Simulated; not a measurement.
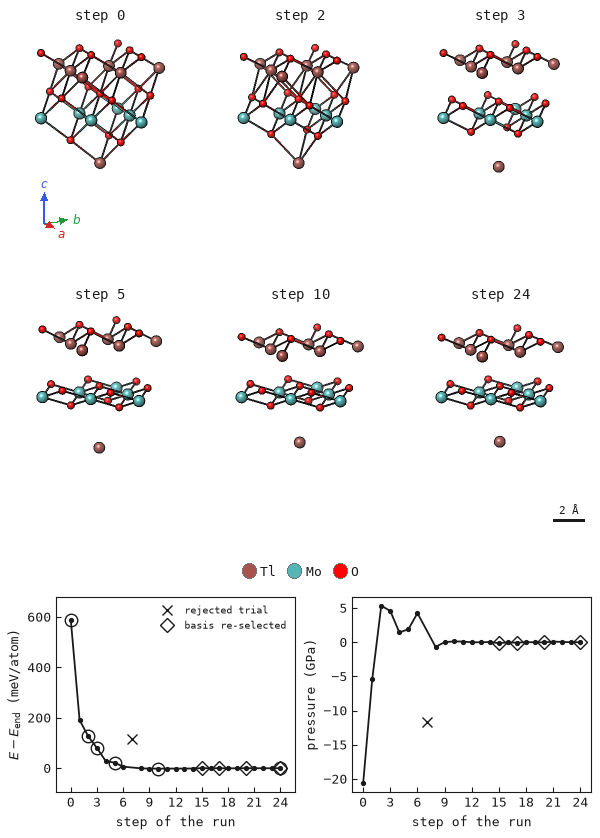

Frames of a relaxation of solid Tl$_{2}$MoO$_{4}$ (built on the Bi2PbSe4-166 type type), marked on the history of the run. Style: ball-and-stick. Shown: the atoms within 5.0 Å of the atom that moves most (axes of the conventional cell (3 times the calculation's cell)), slightly off an axis. Lengths and directions refer to the drawn axes.

Method: DFT, PBEsol, plane waves, PAW.

Input file:
```yaml
crystal:
  lattice:
    - [1.74010567, 1.00465048, 11.26050032]
    - [-1.74010567, 1.00465048, 11.26050032]
    - [0.0, -2.00930095, 11.26050032]
  atoms:
    - { symbol: Tl, position: [0.57432188, 0.57432188, 0.57432188] }
    - { symbol: Tl, position: [0.42567812, 0.42567812, 0.42567812] }
    - { symbol: Mo, position: [0.0, 0.0, 0.0] }
    - { symbol: O, position: [0.87074534, 0.87074534, 0.87074534] }
    - { symbol: O, position: [0.71198786, 0.71198786, 0.71198786] }
    - { symbol: O, position: [0.28801214, 0.28801214, 0.28801214] }
    - { symbol: O, position: [0.12925466, 0.12925466, 0.12925466] }
kpoints:
  mp_grid: { grid: [8, 8, 8] }
hamiltonian:
  xc: pbesol
scf:
  occupations: { method: fermi_dirac, width: 0.03 }
relax:
  f_tol: 0.01
  cell: {}
  max_steps: 120
```

Run as
```bash
dft run input.yaml --threads 4 --pin off --max-ram 4608MiB --backend cpu --events-out ev --progress --plain --runs-dir out
```

Q: Describe the path.

A: The energy falls by 586 meV per atom in 19 accepted moves (24 points after the start). The largest force component goes from 2.6 to 0.00062 eV/Å. The pressure goes from −20.66 to 0.00 GPa. The line search rejected the trial step at point 7 of the run, counted from 0. At 4 points the geometry stayed and the basis and grid were re-selected for the new cell (energy shift of 1.6 meV per atom at most each time). The largest moves relative to the cell, 0.84 Å, are those of O5 and O6. O5 goes along −c. By element the largest moves are O 0.84 Å, Tl 0.13 Å. Mo stays in place. The volume changes by −7.3 %, with a = b 3.480 → 3.431 Å (−1.4 %), c 33.782 → 32.229 Å (−4.6 %). Some distances before and after: Tl1–O6 2.561 → 3.176 Å, Mo3–O5 2.526 → 2.076 Å, Tl2–O7 2.365 → 2.165 Å. Bond angles that change, for instance: Mo3–O5–Mo3 87.1° → 111.4°, O5–Mo3–O6 92.9° → 68.6°, O5–Mo3–O5 87.1° → 111.4°. The space group stays R-3m (No. 166). Energy changes below include the shifts from bases selected anew. From step 0 to 2: O atoms move most (0.34 Å), volume −16.9 %, energy −460 meV per atom. From step 2 to 3: O atoms move most (0.19 Å), volume +4.5 %, energy −46.4 meV per atom. From step 3 to 5: O atoms move most (0.40 Å), volume +9.2 %, energy −57.4 meV per atom. From step 5 to 10: O atoms move most (0.30 Å), energy −23.9 meV per atom. From step 10 to 24: O atoms move most (0.05 Å), volume −2.1 %, energy +1.8 meV per atom.

```
step  E − E(0), meV/atom  largest force component, eV/Å  pressure, GPa  volume, Å³/atom                      note
   0                0.00                         2.5652         -20.66           16.873                          
   1             -394.80                         1.4208          -5.44           14.601                          
   2             -460.15                         0.7108           5.35           14.020                          
   3             -506.50                         0.6642           4.56           14.654                          
   4             -558.09                         0.7757           1.43           15.440                          
   5             -563.87                         0.9103           1.90           16.001                          
   6             -579.96                         0.4815           4.25           15.459                          
   7             -470.28                         1.8433         -11.69           16.884                  rejected
   8             -586.55                         0.1468          -0.68           15.909                          
   9             -587.60                         0.0569           0.01           15.896                          
  10             -587.73                         0.0196           0.12           15.985                          
  11             -587.65                         0.0105           0.10           16.043                          
  12             -587.52                         0.0071          -0.02           16.097                          
  13             -587.46                         0.0038           0.00           16.117                          
  14             -587.26                         0.0050           0.02           16.191                          
  15             -585.62                         0.0056          -0.14           16.191  same geometry, new basis
  16             -586.72                         0.0048          -0.02           15.877                          
  17             -585.86                         0.0044          -0.08           15.877  same geometry, new basis
  18             -586.61                         0.0056           0.01           15.646                          
  19             -586.40                         0.0042          -0.02           15.723                          
  20             -585.94                         0.0038          -0.03           15.723  same geometry, new basis
  21             -586.30                         0.0114           0.08           15.614                          
  22             -586.22                         0.0096           0.05           15.642                          
  23             -586.22                         0.0005           0.00           15.644                          
  24             -585.98                         0.0006           0.00           15.644  same geometry, new basis
```

Cost: the PBEsol relaxation behind this (7 atoms in its input) needed 1.9 min of wall time on 4 threads of Arm Neoverse V1, with a peak memory of 0.61 GiB. The host was shared, and the program was a development build.
